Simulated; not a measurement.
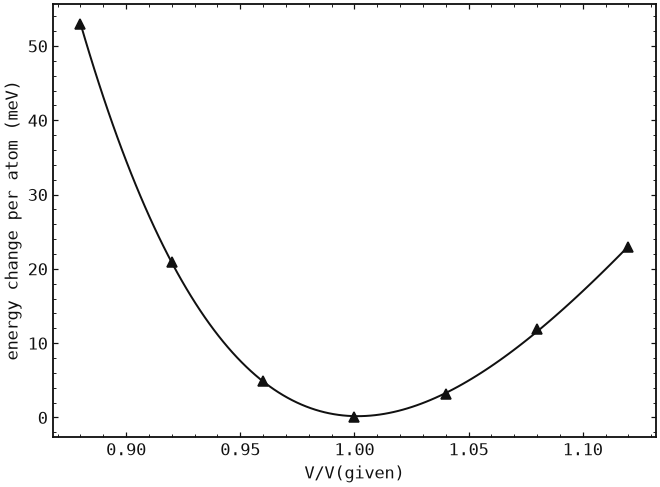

The figure shows the energy change per atom against V/V(given).

How it was computed, with an electronic-structure code: plane-wave DFT, scalar-relativistic PAW made under PBE with cores redone for the functional, no dispersion; the given relaxed cell is scaled uniformly, energy at zero smearing counts from the unscaled cell, pressure at the given Fermi-Dirac smearing is positive in compression. Level: r2SCAN, no spin polarisation.

**For which of these solids was it computed?**
A. Hg, Pm-3m (No. 221), 27.2 Å³/atom
B. Ir, Im-3m (No. 229), 14.7 Å³/atom
C. Zn, P6_3/mmc (No. 194), 14.4 Å³/atom

A, Hg: energy change per atom from 0.00 meV to 52.97 meV, V0 27.28 Å³/atom, B0 28 GPa. The others give: Ir, energy change per atom from 0 meV to 280 meV, V0 14.71 Å³/atom, B0 333 GPa; Zn, energy change per atom from 0.00 meV to 75.13 meV, V0 14.42 Å³/atom, B0 90.5 GPa.

Cost: 21 timed runs behind this (r2SCAN equation of state) took 4.7 to 35 s of wall time each (median 7.9 s), on one thread of Intel Xeon Platinum 8259CL (Skylake/Cascade Lake). The hosts were shared with other jobs. The program was a development build.
